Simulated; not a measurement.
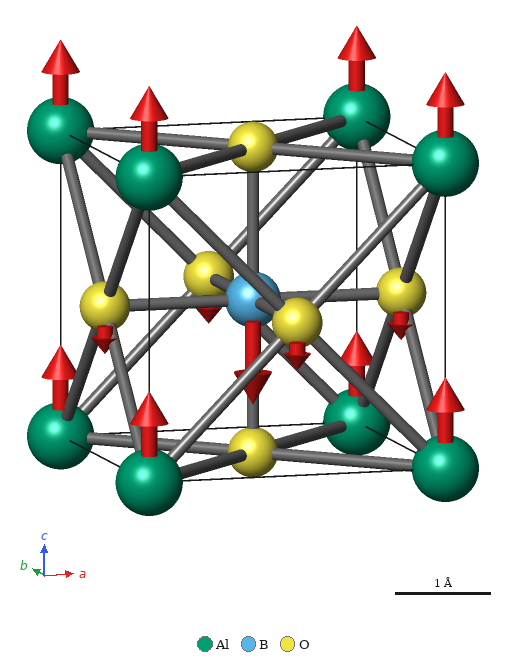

Normal modes of crystalline AlBO$_{3}$ (a generated structure) at a fixed volume, space group Pm-3m (No. 221), at the zone centre. The optical levels lie at 488i (×3), 467i (×3), 211i (×3), 710 (×3) cm⁻¹. One mode is drawn. The red arrows are the displacements of the atoms (eigenvector over the root of the mass), of arbitrary overall length and sign. Style: ball-and-stick. Shown: the cell of the calculation, slightly off an axis.

Method: DFT PBEsol, scalar-relativistic, plane waves, PAW. Set-up: plane-wave cutoff 420 eV; k-point mesh 12 × 12 × 12; occupations fermi dirac; smearing width 0.15 eV; no spin polarisation.

The frequencies depend somewhat on the k-mesh and the smearing.

Question: Which of these frequencies is the drawn mode's?

Answer: The level at 211i cm⁻¹. This is the T₁u mode (triply degenerate; one member of the set is drawn), optical level 3 of 4, counted from below, infrared-active by symmetry. All motion is along c; it stretches short B–O bonds (1.63 Å); the kinetic energy is shared as Al 53 %, B 35 %, O 12 %. In this calculation the crystal has no gap, so free carriers would screen its infrared response. The frequency is imaginary, so the structure is unstable against this distortion. Freezing in the drawn pattern lowers the space group from Pm-3m to P4mm (No. 99).

Run time: the PBEsol phonon run behind this took 2 min of wall time on one thread of Intel Xeon at 2.5 GHz (Skylake/Cascade Lake), with a peak memory of 0.94 GiB. The command was `dft run input.yaml --threads 1 --pin off --max-ram 2560MiB --backend cpu --events-out ev --progress --plain --runs-dir out`. The host was shared, so the time is rough. The program was a development build.
